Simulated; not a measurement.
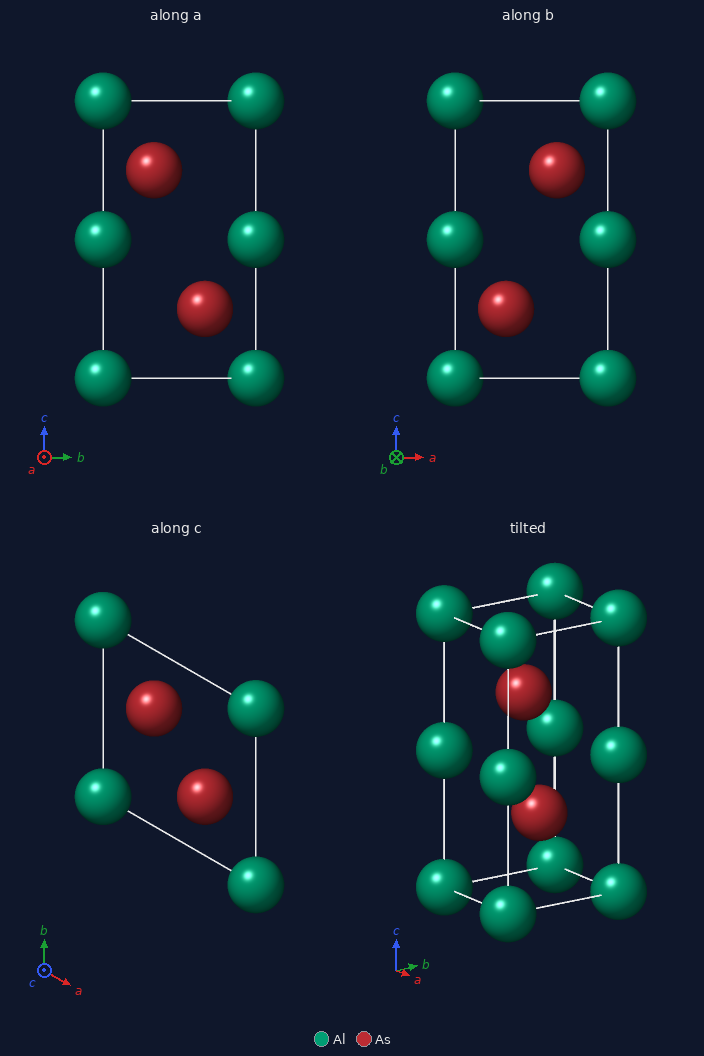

The crystal in a spheres-only representation, seen along the a axis, along the b axis, along the c axis and slightly off an axis. The conventional unit cell is outlined; an atom on or near a face, edge or corner is repeated at each equivalent position.

Lattice parameters: a = 3.758 Å, b = 3.758 Å, c = 5.907 Å, α = 90.00°, β = 90.00°, γ = 120.00°.

**Reconstruct the structure as a table of Wyckoff sites.**

Space group P6_3/mmc (No. 194).
```csv
atom,site,x,y,z
Al,2a,0.0000,0.0000,0.0000
As,2c,0.3333,0.6667,0.2500
```

It goes back to a structure type filled with these elements by a generator (whether the compound takes this form wasn't checked). What is shown is the relaxed result from DFT, r2SCAN, plane waves, PAW.

Cost: the r2SCAN relaxation behind this (4 atoms in its input) took 20 s (wall time) on 2 threads (processor not recorded). The program was a development build.
